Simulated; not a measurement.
## Run report: GdFeAsO, single-point calculation (part 1 of 2)

GdFeAsO (P4/nmm, 8 atoms in the cell), computed with DFT, PBE, plane waves, PAW, Ueff = 6 eV on Gd f; Ueff = 4 eV on Fe d, spin-polarised.

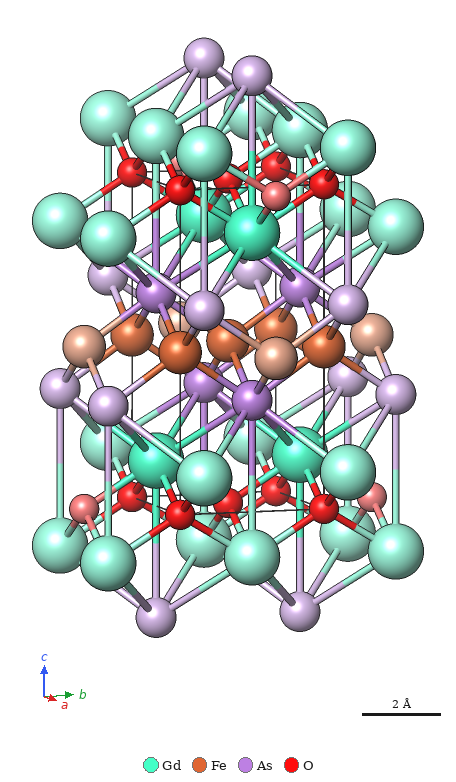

The structure as given in the input (ball-and-stick view of the cell of the calculation, seen slightly off an axis; neighbours outside the cell are drawn fainter). An atom can appear more than once, as a periodic image.

Input file
```yaml
crystal:
  lattice:
    - [3.921, 0.0, 0.0]
    - [0.0, 3.921, 0.0]
    - [0.0, 0.0, 8.457]
  atoms:
    - { symbol: Gd, position: [0.5, 0.0, 0.1399], spin: 7.0 }
    - { symbol: Gd, position: [0.0, 0.5, 0.8601], spin: 7.0 }
    - { symbol: Fe, position: [0.0, 0.0, 0.5], spin: 4.0 }
    - { symbol: Fe, position: [0.5, 0.5, 0.5], spin: 4.0 }
    - { symbol: As, position: [0.5, 0.0, 0.6565] }
    - { symbol: As, position: [0.0, 0.5, 0.3435] }
    - { symbol: O, position: [0.0, 0.0, 0.0] }
    - { symbol: O, position: [0.5, 0.5, 0.0] }
basis:
  ecutwfc: 300
  ecutrho_ratio: 4
kpoints:
  mp_grid: { grid: [4, 4, 2] }
hamiltonian:
  xc: pbe
  hubbard:
    sites:
      - { species: Gd, l: f, u_eff: 6.0 }
      - { species: Fe, l: d, u_eff: 4.0 }
scf:
  occupations: { method: gaussian, width: 0.05 }
output:
  forces: true
  stress: true
  eigenvalues: true
  populations: true
  hubbard: { sites: [{ species: Gd, l: f }, { species: Fe, l: d }] }
magnetization:
  spin_polarized: true
```

Run on 2 threads of Intel Xeon @ 2.90GHz (Ice Lake), 64 GiB of memory available, shared host.

Launch command:
```bash
dft run input.yaml --threads 2 --pin off --max-ram 5120MiB --backend cpu --events-out ev --progress --plain --runs-dir out
```

What the program printed
```
Warning: basis.ecutwfc = 300 eV is below the records' recommended 420 eV, and the density's cutoff is lower with it unless basis.ecutrho_ratio is high enough to keep the records' density cutoff: compare with a run at a higher cutoff
Warning: basis.ecutrho_ratio = 4 (ecutrho = 1200 eV) is below the records' recommended 1680 eV
Gd: projections on atomic orbitals take those of the free atom [Kr 4d10] 4f7 5s2 5p6 5d1 6s2, of charge +0.00 (hamiltonian.pseudopotentials.projection_atoms); the dataset's partial waves leave at most 2.5e-4 of an orbital's norm unspanned inside its sphere
Fe: projections on atomic orbitals take those of the free atom [Ne] 3s2 3p6 3d6 4s2, of charge +0.00 (hamiltonian.pseudopotentials.projection_atoms); the dataset's partial waves leave at most 1.1e-6 of an orbital's norm unspanned inside its sphere
As: projections on atomic orbitals take those of the free atom [Ar] 3d10 4s2 4p3, of charge +0.00 (hamiltonian.pseudopotentials.projection_atoms); the dataset's partial waves leave at most 1.7e-6 of an orbital's norm unspanned inside its sphere
O: projections on atomic orbitals take those of the free atom [He] 2s2 2p4, of charge +0.00 (hamiltonian.pseudopotentials.projection_atoms); the dataset's partial waves leave at most 1.9e-8 of an orbital's norm unspanned inside its sphere
Engine: dft, x86_64-unknown-linux-gnu
Pseudopotentials: kind: paw
Pseudopotential: Gd, paw, valence charge 18, recommended cutoff 420 eV (normal), Gd.paw
Pseudopotential: Fe, paw, valence charge 16, recommended cutoff 420 eV (normal), Fe.paw
Pseudopotential: As, paw, valence charge 15, recommended cutoff 420 eV (normal), As.paw
Pseudopotential: O, paw, valence charge 6, recommended cutoff 420 eV (normal), O.paw
Functional definition: PBE
  parameter kappa = 0.804
  parameter beta = 0.06672455060314922
  exchange = pbe_x(kappa = kappa, mu = beta*pi^2/3)
  correlation = pbe_c(beta = beta)
Crystal: 8 atoms, lattice volume = 130.020 Å³
Basis set: ecut = 300 eV, 1551 PW (Γ), exchange–correlation on 48×48×96 points (8 copies of the dense FFT grid, shifted against one another)
Bands: 80, of which v1, the nominal top of the filled ones, is band 55 counted from 1 (54 counted from 0)
Symmetry: 16 space group operations
Space group: P4/nmm (ITA 129), of the structure as read, at distance tolerance 5.1e-5 Å
Magnetic group: BNS 129.411 (UNI 1071), of the structure as read, at distance tolerance 5.1e-5 Å
k-points: 12 of 32
Non-local potential: Gd, projectors of the file, l = 0: 3, l = 1: 2, l = 2: 2, l = 3: 3
Non-local potential: Fe, projectors of the file, l = 0: 3, l = 1: 2, l = 2: 3, l = 3: 1
Non-local potential: As, projectors of the file, l = 0: 2, l = 1: 2, l = 2: 3, l = 3: 1
Non-local potential: O, projectors of the file, l = 0: 2, l = 1: 2, l = 2: 1
PAW form: soft (Blöchl's): semilocal exchange-correlation on the pseudo side does not see the compensation charge
PAW one-centre angular grid: Gd, 590 points (default); XC on 64 Gauss nodes
PAW one-centre angular grid: Fe, 590 points (default); XC on 64 Gauss nodes
PAW one-centre angular grid: As, 590 points (default); XC on 64 Gauss nodes
PAW one-centre angular grid: O, 110 points (default); XC on 64 Gauss nodes
Initial density: superposition of atomic densities (chi_scale 0.1, normalization cell, long waves kept (reshape's long-wave potential 0.37 eV rms))
Starting moments: Σ|m| = 22 μB on 4 of 8 sites
Initial wavefunctions: pseudopotential atomic-orbital guess
Functional: x = pbe(κ = 0.804, μ = 0.2195149727645171), c = pbe(β = 0.06672455060314922)
SCF iter   1: F=—  HF=-38472.285109 eV  |F-HF|=—  |Δ(HF+E_count)|=         —  Δρ=5.11e-2 (↑5.11e-2 ↓3.96e-2)  dr2=6.87e0  dr2_m=7.56e-1  M=21.188 μB ∫|m|=21.353 μB  β_m=0.30  ethr=3.10e-3  ⟨swp⟩=5.7  Hψ=6087  notcnv=0  defer=14
Mixer restart at iter 1: flushing history
preconditioner: auto → Kerker (q_TF=auto, 2.653 Å⁻¹)  [metal: Δε(μ)=0.068 eV  Ē_g=12.682 eV  σ=0.050 eV  W_gap=0.48  n_scr=38 (ndim 8)  ℏωp=27.2 eV  f_vac=0.000  D(μ)=2.59/eV (n_scr^D=16)]
spin=Collinear: Kerker preconditioning applied to the charge; magnetization (m = ρ↑ − ρ↓) channel mixes plain (no charge-response kernel on spin).
SCF iter   2: F=—  HF=-38471.578945 eV  |F-HF|=—  |Δ(HF+E_count)|=   7.06e-1  Δρ=3.22e-2 (↑2.94e-2 ↓3.22e-2)  dr2=2.15e0  dr2_m=7.26e-1  M=20.709 μB ∫|m|=20.901 μB  β_m=0.47  ethr=3.10e-3  ⟨swp⟩=2.0  Hψ=2803  notcnv=0  defer=247
SCF iter   3: F=—  HF=-38472.231923 eV  |F-HF|=—  |Δ(HF+E_count)|=   6.53e-1  Δρ=2.18e-2 (↑1.68e-2 ↓2.18e-2)  dr2=9.12e-1  dr2_m=3.23e-1  M=20.690 μB ∫|m|=20.900 μB  β_m=0.73  ethr=1.96e-3  ⟨swp⟩=2.0  Hψ=2451  notcnv=0  defer=247
SCF iter   4: F=—  HF=-38473.171620 eV  |F-HF|=—  |Δ(HF+E_count)|=   9.40e-1  Δρ=3.40e-2 (↑1.25e-2 ↓3.40e-2)  dr2=2.92e0  dr2_m=2.82e-1  M=20.107 μB ∫|m|=20.484 μB  β_m=0.61  ethr=8.29e-4  ⟨swp⟩=2.3  Hψ=3252  notcnv=0  defer=227
SCF iter   5: F=—  HF=-38473.129792 eV  |F-HF|=—  |Δ(HF+E_count)|=   4.18e-2  Δρ=1.08e-2 (↑2.89e-3 ↓1.08e-2)  dr2=3.60e-1  dr2_m=3.84e-2  M=20.302 μB ∫|m|=20.671 μB  β_m=0.81  ethr=8.29e-4  ⟨swp⟩=2.2  Hψ=2889  notcnv=0  defer=228
SCF iter   6: F=—  HF=-38473.228199 eV  |F-HF|=—  |Δ(HF+E_count)|=   9.84e-2  Δρ=6.52e-3 (↑1.79e-3 ↓6.52e-3)  dr2=1.14e-1  dr2_m=1.19e-2  M=20.243 μB ∫|m|=20.663 μB  β_m=0.90  ethr=3.27e-4  ⟨swp⟩=2.0  Hψ=2567  notcnv=0  defer=234
SCF iter   7: F=—  HF=-38473.227640 eV  |F-HF|=—  |Δ(HF+E_count)|=         —  Δρ=4.65e-3 (↑1.31e-3 ↓4.65e-3)  dr2=3.00e-2  dr2_m=5.16e-3  M=20.250 μB ∫|m|=20.728 μB  β_m=0.90  ethr=1.03e-4  ⟨swp⟩=2.2  Hψ=3498  notcnv=0  defer=237
Mixer restart at iter 7: flushing history
SCF iter   8: F=—  HF=-38473.242989 eV  |F-HF|=—  |Δ(HF+E_count)|=   1.53e-2  Δρ=3.47e-3 (↑3.47e-3 ↓3.28e-3)  dr2=4.10e-2  dr2_m=8.71e-4  M=20.238 μB ∫|m|=20.695 μB  β_m=0.78  ethr=2.73e-5  ⟨swp⟩=2.1  Hψ=3826  notcnv=0  defer=239
Mixer restart at iter 8: flushing history
SCF iter   9: F=—  HF=-38471.547469 eV  |F-HF|=—  |Δ(HF+E_count)|=         —  Δρ=1.13e-3 (↑9.82e-4 ↓1.13e-3)  dr2=4.62e-3  dr2_m=9.20e-5  M=20.248 μB ∫|m|=20.715 μB  β_m=1.00  ethr=2.73e-5  ⟨swp⟩=2.3  Hψ=3600  notcnv=0  defer=239
Mixer restart at iter 9: flushing history
SCF iter  10: F=—  HF=-38473.237059 eV  |F-HF|=—  |Δ(HF+E_count)|=    1.69e0  Δρ=1.75e-3 (↑1.75e-3 ↓1.59e-3)  dr2=8.56e-3  dr2_m=4.81e-4  M=20.248 μB ∫|m|=20.708 μB  β_m=0.78  ethr=4.55e-5  ⟨swp⟩=2.0  Hψ=2800  notcnv=0  defer=238
SCF iter  11: F=—  HF=-38473.238983 eV  |F-HF|=—  |Δ(HF+E_count)|=   1.92e-3  Δρ=1.96e-3 (↑1.75e-3 ↓1.96e-3)  dr2=1.31e-2  dr2_m=1.19e-4  M=20.250 μB ∫|m|=20.722 μB  β_m=0.61  ethr=7.78e-6  ⟨swp⟩=2.0  Hψ=3739  notcnv=0  defer=236
SCF iter  12: F=—  HF=-38473.236515 eV  |F-HF|=—  |Δ(HF+E_count)|=   2.47e-3  Δρ=4.69e-4 (↑1.94e-4 ↓4.69e-4)  dr2=4.45e-4  dr2_m=7.36e-5  M=20.250 μB ∫|m|=20.713 μB  β_m=0.80  ethr=7.78e-6  ⟨swp⟩=2.0  Hψ=3479  notcnv=0  defer=237
SCF iter  13: F=—  HF=-38473.236646 eV  |F-HF|=—  |Δ(HF+E_count)|=   1.31e-4  Δρ=1.23e-4 (↑9.20e-5 ↓1.23e-4)  dr2=2.07e-4  dr2_m=1.31e-6  M=20.250 μB ∫|m|=20.711 μB  β_m=0.90  ethr=4.04e-7  ⟨swp⟩=2.0  Hψ=2685  notcnv=0  defer=237
SCF iter  14: F=—  HF=-38473.236616 eV  |F-HF|=—  |Δ(HF+E_count)|=   2.98e-5  Δρ=5.20e-5 (↑4.44e-5 ↓5.20e-5)  dr2=4.97e-5  dr2_m=6.25e-7  M=20.250 μB ∫|m|=20.711 μB  β_m=0.89  ethr=1.88e-7  ⟨swp⟩=1.6  Hψ=2009  notcnv=0  defer=234
SCF iter  15: F=—  HF=-38473.236609 eV  |F-HF|=—  |Δ(HF+E_count)|=   7.50e-6  Δρ=4.73e-5 (↑3.00e-5 ↓4.73e-5)  dr2=1.15e-5  dr2_m=4.27e-7  M=20.250 μB ∫|m|=20.711 μB  β_m=0.94  ethr=4.51e-8  ⟨swp⟩=2.0  Hψ=2338  notcnv=0  defer=234
SCF iter  16: F=—  HF=-38473.236606 eV  |F-HF|=—  |Δ(HF+E_count)|=   2.91e-6  Δρ=1.75e-5 (↑1.49e-5 ↓1.75e-5)  dr2=2.21e-6  dr2_m=1.09e-8  M=20.250 μB ∫|m|=20.711 μB  β_m=0.92  ethr=1.04e-8  ⟨swp⟩=2.0  Hψ=2613  notcnv=0  defer=234
SCF iter  17: F=—  HF=-38511.664967 eV  |F-HF|=—  |Δ(HF+E_count)|=         —  Δρ=3.06e-1 (↑3.06e-1 ↓2.91e-1)  dr2=2.16e-1  dr2_m=1.06e2  M=7.919 μB ∫|m|=20.270 μB  β_m=1.00  ethr=2.01e-9  ⟨swp⟩=2.0  Hψ=2146  notcnv=0  defer=234
Mixer restart at iter 17: flushing history
SCF iter  18: F=—  HF=-38473.687128 eV  |F-HF|=—  |Δ(HF+E_count)|=    3.80e1  Δρ=3.69e-2 (↑2.35e-2 ↓3.69e-2)  dr2=4.14e0  dr2_m=9.60e-2  M=8.453 μB ∫|m|=19.937 μB  β_m=0.92  ethr=4.55e-5  ⟨swp⟩=4.2  Hψ=5445  notcnv=0  defer=235
SCF iter  19: F=—  HF=-38475.424380 eV  |F-HF|=—  |Δ(HF+E_count)|=    1.74e0  Δρ=7.55e-2 (↑7.55e-2 ↓4.41e-2)  dr2=1.57e1  dr2_m=3.98e-1  M=7.165 μB ∫|m|=21.169 μB  β_m=0.51  ethr=4.55e-5  ⟨swp⟩=3.9  Hψ=5660  notcnv=0  defer=270  recentre
SCF iter  20: F=—  HF=-38473.237046 eV  |F-HF|=—  |Δ(HF+E_count)|=    2.19e0  Δρ=1.34e-2 (↑7.56e-3 ↓1.34e-2)  dr2=3.76e-2  dr2_m=1.28e-1  M=7.833 μB ∫|m|=20.511 μB  β_m=0.81  ethr=4.55e-5  ⟨swp⟩=3.7  Hψ=5496  notcnv=0  defer=285
SCF iter  21: F=—  HF=-38473.269774 eV  |F-HF|=—  |Δ(HF+E_count)|=   3.27e-2  Δρ=6.70e-3 (↑6.70e-3 ↓2.71e-3)  dr2=2.74e-2  dr2_m=2.58e-2  M=7.798 μB ∫|m|=20.638 μB  β_m=0.90  ethr=3.42e-5  ⟨swp⟩=2.0  Hψ=3303  notcnv=0  defer=285
SCF iter  22: F=—  HF=-38473.276159 eV  |F-HF|=—  |Δ(HF+E_count)|=   6.39e-3  Δρ=4.67e-3 (↑4.67e-3 ↓1.71e-3)  dr2=1.93e-2  dr2_m=1.13e-2  M=7.788 μB ∫|m|=20.669 μB  β_m=0.75  ethr=2.49e-5  ⟨swp⟩=1.4  Hψ=2081  notcnv=0  defer=285
SCF iter  23: F=—  HF=-38473.278538 eV  |F-HF|=—  |Δ(HF+E_count)|=   2.38e-3  Δρ=2.94e-3 (↑2.94e-3 ↓8.42e-4)  dr2=1.16e-2  dr2_m=3.80e-3  M=7.769 μB ∫|m|=20.694 μB  β_m=0.56  ethr=1.76e-5  ⟨swp⟩=1.3  Hψ=1953  notcnv=0  defer=285
SCF iter  24: F=—  HF=-38473.279060 eV  |F-HF|=—  |Δ(HF+E_count)|=   5.22e-4  Δρ=1.78e-3 (↑1.78e-3 ↓5.32e-4)  dr2=6.19e-3  dr2_m=1.33e-3  M=7.760 μB ∫|m|=20.706 μB  β_m=0.51  ethr=1.05e-5  ⟨swp⟩=1.1  Hψ=1924  notcnv=0  defer=285
SCF iter  25: F=—  HF=-38473.279025 eV  |F-HF|=—  |Δ(HF+E_count)|=   3.46e-5  Δρ=1.72e-4 (↑1.72e-4 ↓1.26e-4)  dr2=7.40e-4  dr2_m=6.30e-6  M=7.752 μB ∫|m|=20.715 μB  β_m=0.70  ethr=5.63e-6  ⟨swp⟩=2.0  Hψ=2262  notcnv=0  defer=285
SCF iter  26: F=—  HF=-38473.278924 eV  |F-HF|=—  |Δ(HF+E_count)|=   1.01e-4  Δρ=4.46e-4 (↑4.46e-4 ↓1.80e-4)  dr2=2.23e-4  dr2_m=9.34e-5  M=7.752 μB ∫|m|=20.714 μB  β_m=0.85  ethr=6.73e-7  ⟨swp⟩=1.8  Hψ=2250  notcnv=0  defer=285
SCF iter  27: F=—  HF=-38473.278963 eV  |F-HF|=—  |Δ(HF+E_count)|=   3.91e-5  Δρ=2.42e-4 (↑2.42e-4 ↓8.12e-5)  dr2=1.57e-4  dr2_m=2.62e-5  M=7.754 μB ∫|m|=20.710 μB  β_m=0.77  ethr=2.03e-7  ⟨swp⟩=2.0  Hψ=2906  notcnv=0  defer=285
SCF iter  28: F=—  HF=-38473.278955 eV  |F-HF|=—  |Δ(HF+E_count)|=   8.39e-6  Δρ=1.02e-4 (↑1.02e-4 ↓2.29e-5)  dr2=4.22e-5  dr2_m=3.55e-6  M=7.754 μB ∫|m|=20.710 μB  β_m=0.78  ethr=1.43e-7  ⟨swp⟩=1.2  Hψ=1987  notcnv=0  defer=285
SCF iter  29: F=—  HF=-38473.278949 eV  |F-HF|=—  |Δ(HF+E_count)|=   5.94e-6  Δρ=1.41e-5 (↑1.39e-5 ↓1.41e-5)  dr2=3.60e-6  dr2_m=3.25e-8  M=7.754 μB ∫|m|=20.711 μB  β_m=0.89  ethr=3.83e-8  ⟨swp⟩=2.0  Hψ=2352  notcnv=0  defer=285
SCF iter  30: F=—  HF=-38477.142452 eV  |F-HF|=—  |Δ(HF+E_count)|=         —  Δρ=5.80e-2 (↑5.80e-2 ↓9.19e-3)  dr2=8.75e-1  dr2_m=1.15e0  M=8.454 μB ∫|m|=20.315 μB  β_m=1.00  ethr=3.27e-9  ⟨swp⟩=2.5  Hψ=2570  notcnv=0  defer=285
Mixer restart at iter 30: flushing history
SCF iter  31: F=—  HF=-38473.342046 eV  |F-HF|=—  |Δ(HF+E_count)|=    3.80e0  Δρ=1.21e-2 (↑1.21e-2 ↓3.90e-3)  dr2=4.09e-1  dr2_m=4.13e-2  M=8.874 μB ∫|m|=20.163 μB  β_m=0.89  ethr=4.55e-5  ⟨swp⟩=3.0  Hψ=4003  notcnv=0  defer=284
SCF iter  32: F=—  HF=-38473.382264 eV  |F-HF|=—  |Δ(HF+E_count)|=   4.02e-2  Δρ=1.22e-2 (↑8.61e-3 ↓1.22e-2)  dr2=3.57e-1  dr2_m=4.61e-3  M=8.824 μB ∫|m|=20.195 μB  β_m=0.72  ethr=4.55e-5  ⟨swp⟩=2.8  Hψ=3932  notcnv=0  defer=282
SCF iter  33: F=—  HF=-38473.330297 eV  |F-HF|=—  |Δ(HF+E_count)|=   5.20e-2  Δρ=4.44e-3 (↑4.44e-3 ↓2.23e-3)  dr2=1.01e-1  dr2_m=2.15e-3  M=8.875 μB ∫|m|=20.147 μB  β_m=0.67  ethr=4.55e-5  ⟨swp⟩=2.6  Hψ=3616  notcnv=0  defer=282
SCF iter  34: F=—  HF=-38473.323013 eV  |F-HF|=—  |Δ(HF+E_count)|=   7.28e-3  Δρ=1.61e-3 (↑1.61e-3 ↓6.90e-4)  dr2=2.00e-2  dr2_m=4.22e-4  M=8.875 μB ∫|m|=20.156 μB  β_m=0.84  ethr=4.55e-5  ⟨swp⟩=1.9  Hψ=2401  notcnv=0  defer=282
SCF iter  35: F=—  HF=-38473.322162 eV  |F-HF|=—  |Δ(HF+E_count)|=   8.51e-4  Δρ=7.43e-4 (↑7.43e-4 ↓7.03e-4)  dr2=5.79e-3  dr2_m=1.38e-5  M=8.875 μB ∫|m|=20.162 μB  β_m=0.76  ethr=1.82e-5  ⟨swp⟩=1.1  Hψ=1924  notcnv=0  defer=284
SCF iter  36: F=—  HF=-38473.321549 eV  |F-HF|=—  |Δ(HF+E_count)|=   6.14e-4  Δρ=3.70e-4 (↑3.32e-4 ↓3.70e-4)  dr2=1.19e-3  dr2_m=1.67e-6  M=8.875 μB ∫|m|=20.166 μB  β_m=0.84  ethr=5.26e-6  ⟨swp⟩=1.3  Hψ=1946  notcnv=0  defer=287
SCF iter  37: F=—  HF=-38473.321378 eV  |F-HF|=—  |Δ(HF+E_count)|=   1.71e-4  Δρ=8.99e-5 (↑8.99e-5 ↓8.32e-5)  dr2=1.57e-4  dr2_m=1.40e-6  M=8.875 μB ∫|m|=20.168 μB  β_m=0.90  ethr=1.08e-6  ⟨swp⟩=1.9  Hψ=2138  notcnv=0  defer=287
SCF iter  38: F=—  HF=-38473.321355 eV  |F-HF|=—  |Δ(HF+E_count)|=   2.26e-5  Δρ=8.14e-5 (↑8.14e-5 ↓5.34e-5)  dr2=2.34e-5  dr2_m=7.14e-7  M=8.875 μB ∫|m|=20.168 μB  β_m=0.83  ethr=1.42e-7  ⟨swp⟩=1.8  Hψ=2249  notcnv=0  defer=287
SCF iter  39: F=—  HF=-38473.321350 eV  |F-HF|=—  |Δ(HF+E_count)|=   5.29e-6  Δρ=2.91e-5 (↑2.91e-5 ↓1.30e-5)  dr2=2.52e-6  dr2_m=2.34e-7  M=8.875 μB ∫|m|=20.168 μB  β_m=0.86  ethr=2.12e-8  ⟨swp⟩=2.0  Hψ=2745  notcnv=0  defer=287
SCF iter  40: F=—  HF=-38473.321350 eV  |F-HF|=—  |Δ(HF+E_count)|=         —  Δρ=1.02e-5 (↑8.68e-6 ↓1.02e-5)  dr2=5.58e-7  dr2_m=9.51e-9  M=8.875 μB ∫|m|=20.168 μB  β_m=1.00  ethr=2.29e-9  ⟨swp⟩=2.0  Hψ=2811  notcnv=0  defer=287
Mixer restart at iter 40: flushing history
SCF iter  41: F=—  HF=-38472.345819 eV  |F-HF|=—  |Δ(HF+E_count)|=         —  Δρ=3.53e-2 (↑3.53e-2 ↓8.46e-3)  dr2=5.95e-1  dr2_m=5.12e-1  M=7.881 μB ∫|m|=20.624 μB  ethr=4.55e-5  ⟨swp⟩=1.8  Hψ=2256  notcnv=0  defer=287
Mixer restart at iter 41: flushing history
SCF iter  42: F=—  HF=-38473.321350 eV  |F-HF|=—  |Δ(HF+E_count)|=         —  Δρ=1.69e-5 (↑1.69e-5 ↓1.65e-5)  dr2=2.00e-6  dr2_m=9.06e-9  M=8.875 μB ∫|m|=20.168 μB  β_m=0.86  ethr=5.07e-10  ⟨swp⟩=3.2  Hψ=4977  notcnv=0  defer=263
SCF iter  43: F=—  HF=-38473.321350 eV  |F-HF|=—  |Δ(HF+E_count)|=   1.96e-7  Δρ=2.57e-5 (↑2.12e-5 ↓2.57e-5)  dr2=1.95e-6  dr2_m=1.03e-8  M=8.875 μB ∫|m|=20.168 μB  β_m=0.63  ethr=5.07e-10  ⟨swp⟩=2.0  Hψ=3531  notcnv=0  defer=264
SCF iter  44: F=—  HF=-38473.321350 eV  |F-HF|=—  |Δ(HF+E_count)|=   3.41e-7  Δρ=4.93e-6 (↑4.93e-6 ↓4.58e-6)  dr2=3.04e-7  dr2_m=1.51e-9  M=8.875 μB ∫|m|=20.168 μB  β_m=0.72  ethr=5.07e-10  ⟨swp⟩=2.0  Hψ=3240  notcnv=0  defer=263
SCF iter  45: F=-38473.321350 eV  HF=-38473.321350 eV  |F-HF|=2.79e-8  |Δ(HF+E_count)|=   1.33e-8  Δρ=1.63e-6 (↑1.63e-6 ↓1.48e-6)  dr2=3.64e-8  dr2_m=1.32e-10  M=8.875 μB ∫|m|=20.168 μB  ethr=9.09e-11  ⟨swp⟩=7.5  Hψ=7525  notcnv=0
SCF 1 converged in 45 iterations: F = -38473.321350 eV  dr2 = 3.64e-8
  greatest PAW one-centre occupation: 1.005 electrons in one spin orbital (limit 2), on the Fe atom at site 3 (counted from 0), in its partial waves of l = 1
Symmetry: 4 space group operations
k-points: 18 of 32
Initial density: read from a saved state, or passed on in memory by an earlier SCF of this step, an earlier step, the calling program or the single point that the run made first
Starting moments: Σ|m| = 22 μB on 4 of 8 sites; this step starts from the density that it was given
Initial wavefunctions: those read from a saved state, or passed on in memory by an earlier step or the calling program
iter 1 solved again at ethr=3.31e-11 eV; its pass at ethr=9.09e-7 eV (dr2=3.64e-8 eV) is discarded
```
